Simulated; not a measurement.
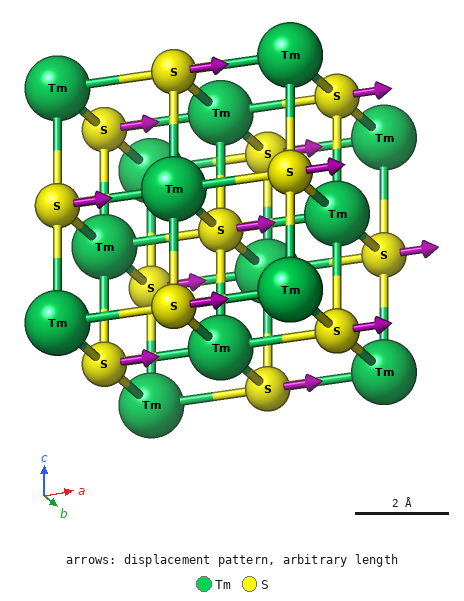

One vibrational mode of crystalline TmS (a generated structure) at the zone centre. The purple arrows are the displacements of the atoms (eigenvector over the root of the mass), of arbitrary overall length and sign. The picture is a ball-and-stick view of the conventional cell (4 times the calculation's cell), seen from a free direction. Lengths and directions refer to the drawn axes.

The calculation used DFT PBE, scalar-relativistic, plane waves, PAW; 4f electrons in the core of a trivalent norm-conserving potential.

The input:
```yaml
crystal:
  lattice:
    - [0.0, 2.7123712242, 2.7123712242]
    - [2.7123712242, 0.0, 2.7123712242]
    - [2.7123712242, 2.7123712242, 0.0]
  atoms:
    - { symbol: Tm, position: [0.0, 0.0, 0.0] }
    - { symbol: S, position: [0.5, 0.5, 0.5] }
basis:
  ecutwfc: 690
kpoints:
  mp_grid: { grid: [20, 20, 20] }
hamiltonian:
  xc: pbe
  pseudopotentials:
    kind: paw
    paw: { Tm: "pseudopotentials/pbe/nc/lanthanide_3plus/Tm.nc.paw" }
scf:
  occupations: { method: fermi_dirac, width: 0.15 }
output:
  eigenvalues: true
phonons:
  method: dfpt
  eigenvectors: true
```

Command:
```bash
dft run input.yaml --threads 1 --pin off --max-ram 2560MiB --backend cpu --events-out ev --progress --plain --runs-dir out
```

The frequencies depend somewhat on the k-mesh and the smearing.

**Give the symmetry, activity and frequency of this mode.**

This is the T₁u mode (triply degenerate; one member of the set is drawn) at 267 cm⁻¹, the only optical level, infrared-active by symmetry. The S sublattice moves against the Tm sublattice, along a; it stretches the shortest S–Tm bonds (2.71 Å); the kinetic energy is shared as S 84 %, Tm 16 %. The crystal is a metal, so free carriers screen the infrared response.

Run time: the PBE phonon run behind this took 5 min on one thread of Arm Neoverse V1, with a peak memory of 1.7 GiB. The host was shared, and the program was a development build.
